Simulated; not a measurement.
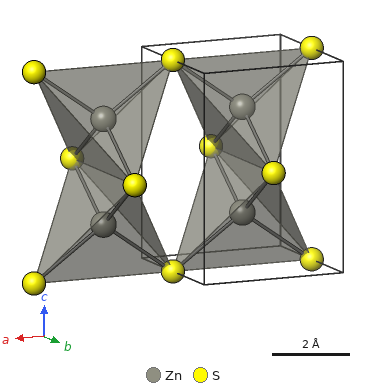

Starting structure of crystalline ZnS (a generated structure, set up in P4_2/mmc) (coarse preliminary run). Style: polyhedral. Shown: the cell of the calculation, repeated 2 × 1 × 1 with one cell outlined, from a free direction.

Computed with an electronic-structure code, DFT PBE, scalar-relativistic, plane waves, PAW.

The input:
```yaml
crystal:
  lattice:
    - [3.99756726, 0.0, 0.0]
    - [0.0, 3.99756726, 0.0]
    - [0.0, 0.0, 5.65341384]
  atoms:
    - { symbol: Zn, position: [0.5, 0.5, 0.25] }
    - { symbol: Zn, position: [0.5, 0.5, 0.75] }
    - { symbol: S, position: [0.0, 0.5, 0.0] }
    - { symbol: S, position: [0.5, 0.0, 0.5] }
basis:
  ecutwfc: 420
kpoints:
  mp_grid: { grid: [4, 4, 4] }
hamiltonian:
  xc: pbe
scf:
  occupations: { method: gaussian, width: 0.1 }
  lower_state_search: "off"
output:
  forces: true
  stress: true
  eigenvalues: true
relax:
  adjacent_minimum: "off"
  f_tol: 0.04
  max_steps: 70
  cell: { stress_tol: 0.4 }
```

Launched with:
```bash
dft run input.yaml --threads 1 --pin off --max-ram 2048MiB --backend cpu --events-out ev --progress --plain --runs-dir out
```

> Predict the outcome.

No atom moves by more than 0.005 Å relative to the cell. Cell: a = b 3.998 → 3.677 Å (−8.0 %), c 5.653 → 6.033 Å (+6.7 %). Volume −9.7 %. Some distances before and after: Zn1–S3 2.448 → 2.378 Å. Bond angles that change, for instance: S3–Zn1–S3 109.5° → 101.3°, Zn1–S3–Zn1 109.5° → 101.3°, Zn1–S3–Zn2 70.5° → 78.7°. The space group stays P4_2/mmc (No. 131). Over 3 accepted moves (4 points after the start) the energy falls by 88.0 meV per atom. All forces vanish by symmetry, so only the cell relaxes. Pressure: −4.31 GPa at the start and −0.07 GPa at the end. At 1 point the geometry stayed and the basis and grid were re-selected for the new cell (energy shift of 0.6 meV per atom at most each time). Cost: 3.8 s on 1 thread of AMD EPYC 9R45 96-Core Processor (Zen 5) (shared host), peak memory 0.43 GiB.

History of the run:

```tsv
step	E − E(0), meV/atom	pressure, GPa	volume, Å³/atom	note
0	0.00	-4.31	22.586	
1	-72.50	-2.25	21.294	
2	-86.38	1.23	19.952	
3	-88.53	-0.07	20.390	
4	-87.96	-0.07	20.390	same geometry, new basis
```

Final geometry:

```xyz
4
Lattice="3.6768 0.0000 0.0000 0.0000 3.6768 0.0000 0.0000 0.0000 6.0333" Properties=species:S:1:pos:R:3 pbc="T T T"
Zn    1.8384    1.8384    1.5083
Zn    1.8384    1.8384    4.5249
S     0.0000    1.8384    6.0333
S     1.8384    0.0000    3.0166
```

The end point in the same view:

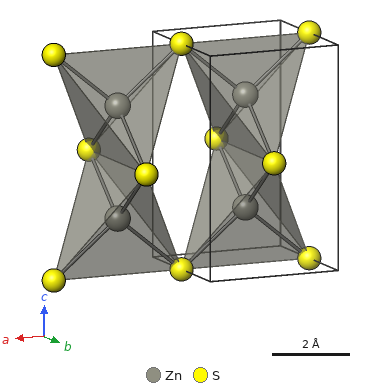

Limits of the set-up: the k-point mesh may be coarse for a cell with partly filled bands.
